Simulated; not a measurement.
HfTe2 (space group P-3m1, No. 164). Coordinates: the input geometry of an electronic-structure calculation (not necessarily at equilibrium); the starting structure was generated, so it need not be a known form of this composition.

Space group P-3m1 (No. 164). a = 3.974 Å, b = 3.974 Å, c = 6.760 Å, α = 90.00°, β = 90.00°, γ = 120.00°
```tsv
atom	site	symmetry	x	y	z
Hf	1a	-3m.	0.0000	0.0000	0.0000
Te	2d	3m.	0.3333	0.6667	0.2581
```

Bonds are taken as Hf–Te below 3.2 Å. Simplification: prune 0- and 1-connected atoms, fold 2-connected ones into links.

What net does this leave?

The result is a binodal (3,6)-connected, two-periodic (layers) net: Te is a 3-connected node; Hf is a 6-connected node, in the ratio 2:1. It is the kgd net, known from the layers of CdI2 (1T type). The layers lie parallel to (001).

```csv
node,links,point symbol,coordination sequence
Te,3,4³,3 12 9 24 15 36
Hf,6,4⁶·6⁶·8³,6 6 18 12 30 18
```

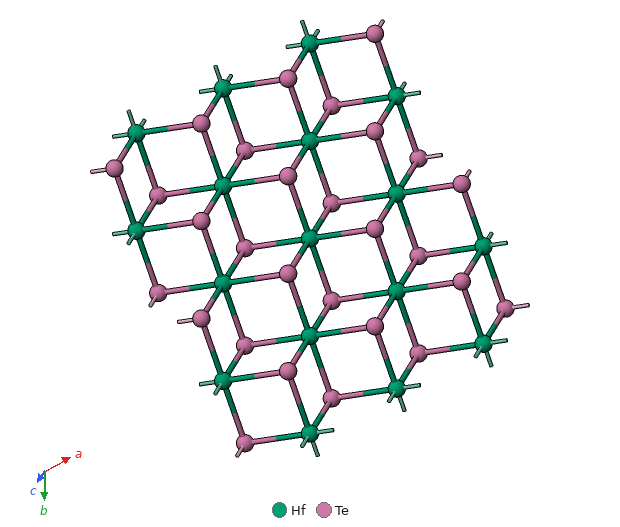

Nodes are coloured by topological kind. One layer is drawn. Short stubs are edges that leave the cut-out.

Cost: the PBE single point behind this (3 atoms in its input) took 1.4 s of wall time on 4 threads of Arm Neoverse V2. Command: `dft run input.yaml --threads 4 --pin off --max-ram 3686MiB --backend cpu --events-out ev --progress --plain --runs-dir out`. The host was shared with other jobs. The program was a development build.
